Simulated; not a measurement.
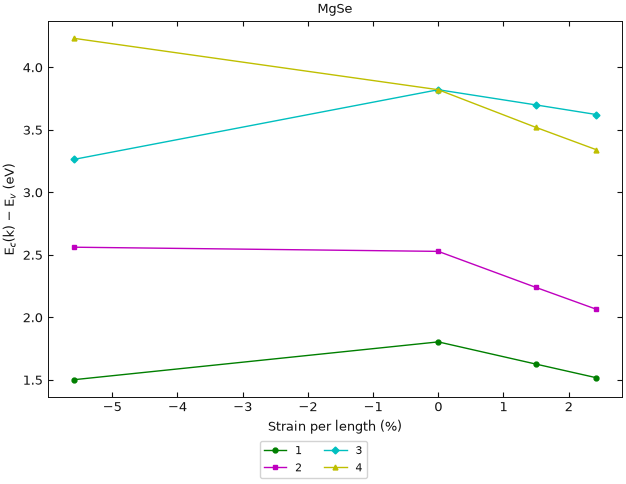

Lowest conduction level at each named k point, counted from the valence-band top at Γ. The curves are numbered.

System: rocksalt MgSe, space group Fm-3m, 2 atoms in the primitive cell, relaxed with r2SCAN; unstrained, cubic a = 5.473 Å. The cell is strained biaxially in the (111) plane; the length along [111] is relaxed again with r2SCAN. Points keep the names of the unstrained cell; those that the strain makes unlike carry their directions on the cubic axes x, y, z. Computed with an electronic-structure code: PBE, built-in PAW set, no spin polarisation, no spin-orbit coupling, 8×8×8 k mesh, 420 eV cutoff, Fermi-Dirac smearing of 0.02 eV.

### Which curve belongs to which k point: L [111], L [1−1−1]/[1−11]/[11−1], X and Γ?

1 is X; 2 is Γ; 3 is L [1−1−1]/[1−11]/[11−1]; 4 is L [111]. X goes from 1.50 through a maximum of 1.80 eV near 0 % to 1.52 eV, Γ falls by 0.49 eV, L [1−1−1]/[1−11]/[11−1] goes from 3.26 through a maximum of 3.82 eV near 0 % to 3.62 eV and L [111] falls by 0.89 eV.

### Which of these conduction levels is lowest, and does that change?

The lowest is the one at X, over the whole range, so among these points the gap stays indirect.

The strain splits the threefold valence top at Γ, and levels count from its highest part. Spin-orbit coupling is left out, which matters for Se. LDA, GGA and most meta-GGA functionals understate gaps.

Run times: 4 timed runs behind this (PBE single point; inputs of 2 atoms) took 0.79 to 1.8 s of wall time each, on 2 to 4 threads of Arm Neoverse V1 (where recorded). Launch command of the longest: `dft run input.yaml --threads 4 --pin off --max-ram 3686MiB --backend cpu --events-out ev --progress --plain --runs-dir out`. Some hosts were shared with other jobs. The program was a development build.
